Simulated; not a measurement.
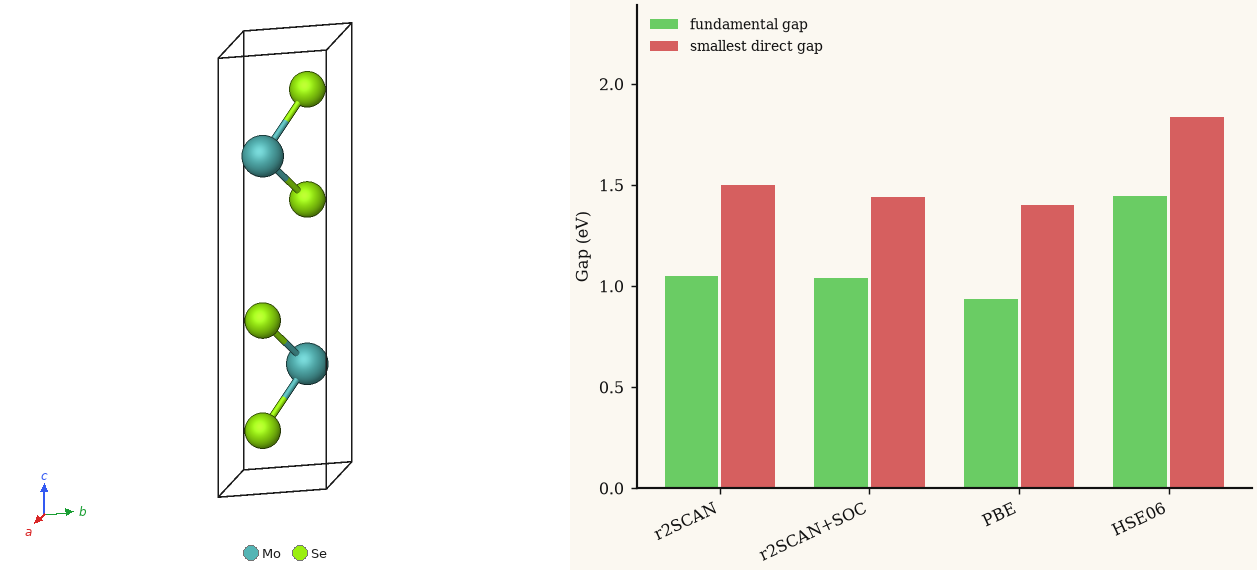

Gaps of MoSe2, space group P6_3/mmc, 6 atoms in the cell, 2H (MoS2) bulk type, uniaxial (z) strain +1.0%, at several levels of theory on one cell (plane waves and PAW; edges over the mesh and the special points).

**How does the gap depend on the level, and does its kind change?**

In rising order: PBE 0.93 eV, r2SCAN+SOC 1.04 eV, r2SCAN 1.05 eV and HSE06 1.44 eV. It is indirect at every level.

Cost: 4 timed runs behind this (inputs of 6 atoms) needed 5 to 57 s of wall time each, on 2 threads of AMD EPYC 7R13 (Zen 3), plus one NVIDIA H100 GPU for 2 of the runs. The hosts were shared, and the program was a development build.
